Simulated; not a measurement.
MoN

```cif
data_structure
_symmetry_space_group_name_H-M 'P 1'
_symmetry_Int_Tables_number 1
_cell_length_a 3.1084
_cell_length_b 3.1084
_cell_length_c 15.2278
_cell_angle_alpha 90.000
_cell_angle_beta 90.000
_cell_angle_gamma 120.000
_cell_volume 127.42
loop_
_atom_site_label
_atom_site_type_symbol
_atom_site_fract_x
_atom_site_fract_y
_atom_site_fract_z
_atom_site_occupancy
Mo1 Mo 0.33333 0.66667 0.66950 1
Mo2 Mo 0.66667 0.33333 0.33617 1
Mo3 Mo 0.00000 0.00000 0.00283 1
Mo4 Mo 0.66673 0.33336 0.83616 1
Mo5 Mo 0.00006 0.00002 0.50283 1
Mo6 Mo 0.33339 0.66669 0.16949 1
N1 N 0.00012 0.00016 0.74895 1
N2 N 0.33345 0.66683 0.41562 1
N3 N 0.66678 0.33349 0.08228 1
N4 N 0.33344 0.66684 0.91562 1
N5 N 0.66677 0.33351 0.58229 1
N6 N 0.00010 0.00018 0.24895 1
```

Space group R3m (the symbol depends on the tolerance); built by placing these elements on a known structure type; computed pressure about 20 GPa in this cell; Hubbard U of 3.37 eV on Mo d only; the program warned that a starting moment wasn't kept; spin-polarised.

All numbers below come from DFT, PAW plane waves, PBE+U.

The density is the valence pseudo-density of a PAW calculation; it isn't the true density close to the nuclei.

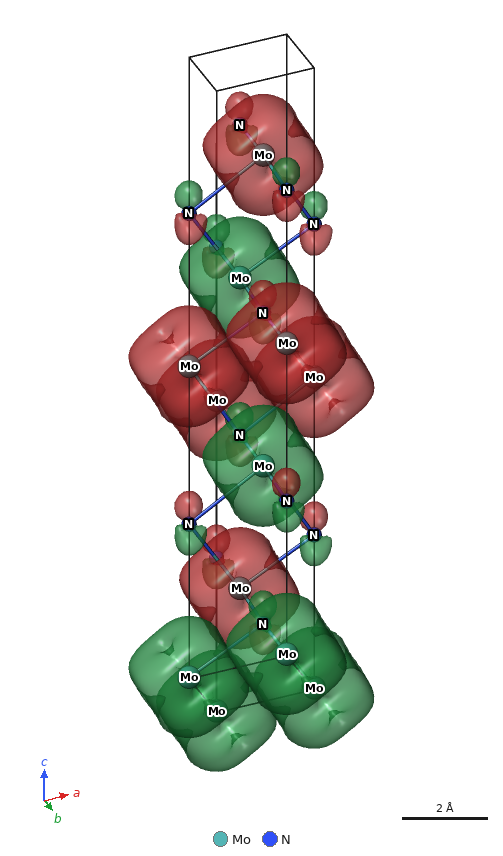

Figure 1. Isosurfaces of the spin density at +0.05 (green) and −0.05 e/Å³ (red), seen at an oblique angle. Sticks mark near contacts.

Q: Which atoms carry the moments, and with what signs?

A: The largest spin moments sit on Mo: +1.6 μB (×3) and −1.6 μB (×3) in one cell of 12 atoms: antiferromagnetic in this solution, which needn't be the ground state, with some nearest magnetic neighbours parallel and some opposed. The cell of the calculation (4 atoms) carries 0.0 μB of net spin moment.

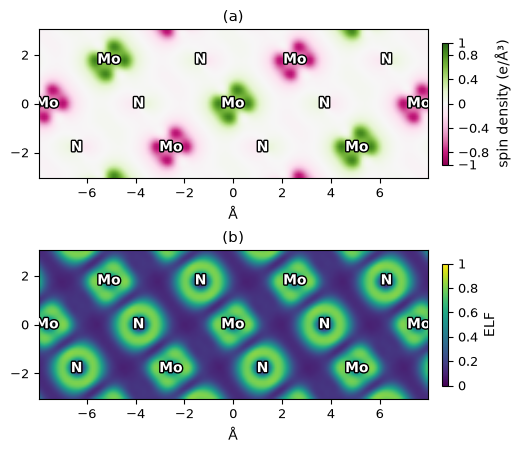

Figure 2. (a) spin density; (b) ELF on the (110) plane of the conventional cell.

Q: Read the bonding off the picture.

A: The plane passes through Mo and N nuclei.
Mo–N (2.16 Å): the ELF peaks at about 0.80 in the valence shell of N, 0.6 Å from its nucleus, and is about 0.20 at the midpoint.
Mo–N (2.23 Å): the ELF peaks at about 0.80 in the valence shell of N, 0.7 Å from its nucleus, and is about 0.15 at the midpoint.
The features right at Mo lie inside the PAW spheres, where the map follows smoothed inner orbitals and isn't to be read closely.

Q: How much charge does the calculation move between the atoms?

A: Electrons move from Mo towards N. Bader charges: Mo +1.59 and N −1.59 e.

Run time: the run behind this (4 atoms in its input) took 8 min of wall time on 2 threads (processor not recorded). Command: `dft run input.yaml --threads 2 --pin off --max-ram 4096MiB --backend cpu --events-out ev --progress --plain --runs-dir out`. The program was a development build.
